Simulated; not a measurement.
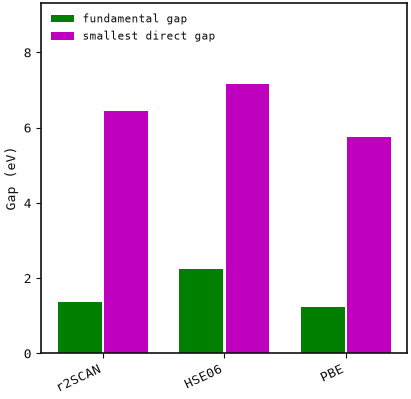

Gaps of BN, space group R-3m (No. 166), 2 atoms in the cell, rocksalt type, shear (111) strain −2.1%, at several levels of theory on one cell (plane waves and PAW; edges over the mesh and the special points).

How does the gap depend on the level, and does its kind change?

In rising order: PBE 1.23 eV, r2SCAN 1.38 eV and HSE06 2.24 eV. It is indirect at every level.

Cost: 3 timed runs behind this (inputs of 2 atoms) needed 0.68 to 14 s of wall time each, on 4 threads (processor not recorded). The program was a development build.
